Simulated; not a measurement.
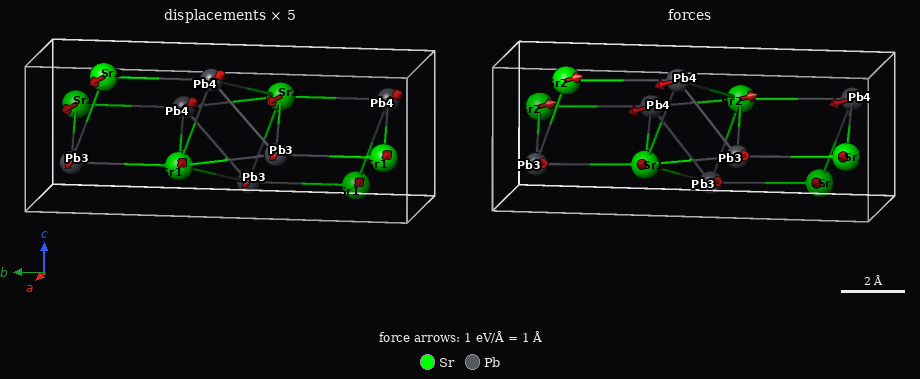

Left: crystalline SrPb (built on the CrB type), with red arrows for the displacements applied to it (without the part that the change of the cell carries along). Right: the displaced structure with the computed forces. Besides, the cell is strained by +1.2 % roughly along [2 0 1], −1.4 % roughly along [1 0 −3], −1.8 % along [2 2 −1] (volume −2.0 %). A ball-and-stick model of the conventional cell (2 times the calculation's cell), seen from a free direction. Lengths and directions refer to the drawn axes.

Theory: DFT PBE, scalar-relativistic, plane waves, PAW. Set-up: plane-wave cutoff 420 eV; k-point mesh 8 × 8 × 8; occupations gaussian; smearing width 0.05 eV; no spin polarisation.

**Describe the distortion and the response.**

Atoms are displaced by up to 0.21 Å (root mean square over those that move 0.14 Å) relative to the cell: Pb4 0.21 Å roughly along −a, Sr2 0.16 Å roughly along [3 1 −1]. No relaxation follows. Among the bonded contacts that change: Pb–Sr 3.724 → 3.352 to 3.895 Å, Pb–Sr 3.532 → 3.352 to 3.757 Å, Pb–Pb 3.155 → 3.029 to 3.094 Å, Pb–Sr 3.498 → 3.554 to 3.586 Å. The space group (tolerance 0.01 Å) goes from Cmcm (No. 63) to P1 (No. 1). Energy change: +48.7 meV per atom. Pressure: 0.0 GPa before, 1.4 GPa after. The principal stresses (compression positive) are 2.4 GPa roughly along [2 1 −3], 1.5 GPa along [1 1 3], 0.4 GPa roughly along [3 −1 0]. The largest force is 0.97 eV/Å, on Pb4, roughly along [2 1 0]. The forces mostly point back along the displacements (cosine −0.85).

Wall time of the runs with 4 atoms in the input: PBE single point, 38 s; PBE cell relaxation, 61 s. They ran on 2 threads of Intel Xeon 6975P-C (Granite Rapids). Launch command: `dft run input.yaml --threads 2 --pin off --max-ram 2662MiB --backend cpu --events-out ev --progress --plain --runs-dir out`. This isn't a like-for-like benchmark. The hosts were shared, so the times are rough. The program was a development build.
